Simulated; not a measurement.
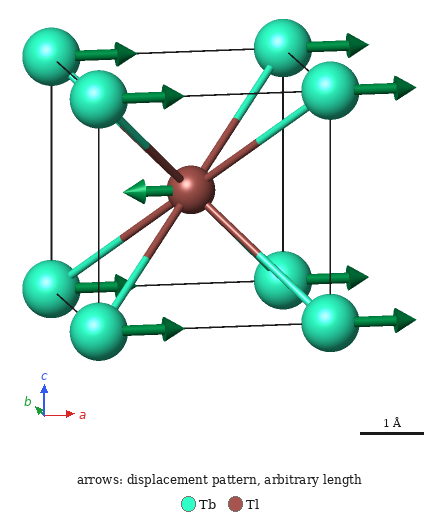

One vibrational mode of crystalline TbTl (a generated structure) at the zone centre. Displacements are drawn as green arrows; their common scale and sign are arbitrary. The picture is a ball-and-stick view of the cell of the calculation, seen slightly off an axis.

Level of theory: DFT PBE, scalar-relativistic, plane waves, PAW; 4f electrons in the core of a trivalent norm-conserving potential.

Input
```yaml
crystal:
  lattice:
    - [3.8109095424, 0.0, 0.0]
    - [0.0, 3.8109095424, 0.0]
    - [0.0, 0.0, 3.8109095424]
  atoms:
    - { symbol: Tb, position: [0.0, 0.0, 0.0] }
    - { symbol: Tl, position: [0.5, 0.5, 0.5] }
basis:
  ecutwfc: 690
kpoints:
  mp_grid: { grid: [14, 14, 14] }
hamiltonian:
  xc: pbe
  pseudopotentials:
    kind: paw
    paw: { Tb: "pseudopotentials/pbe/nc/lanthanide_3plus/Tb.nc.paw" }
scf:
  occupations: { method: fermi_dirac, width: 0.15 }
output:
  eigenvalues: true
phonons:
  method: dfpt
  eigenvectors: true
```

Launched with:
```bash
dft run input.yaml --threads 1 --pin off --max-ram 2560MiB --backend cpu --events-out ev --progress --plain --runs-dir out
```

The frequencies depend somewhat on the k-mesh and the smearing.

Describe the mode and give its frequency.

Answer. This is the T₁u mode (triply degenerate; one member of the set is drawn) at 81 cm⁻¹, the only optical level, infrared-active by symmetry. The Tb sublattice moves against the Tl sublattice, along a; the kinetic energy is shared as Tb 56 %, Tl 44 %. In this calculation the crystal has no gap, so free carriers would screen its infrared response.

The PBE phonon run behind this took 4 min of wall time on one thread of Intel Xeon at 2.5 GHz (Skylake/Cascade Lake), with a peak memory of 1.6 GiB. The host was shared with other jobs. The program was a development build.
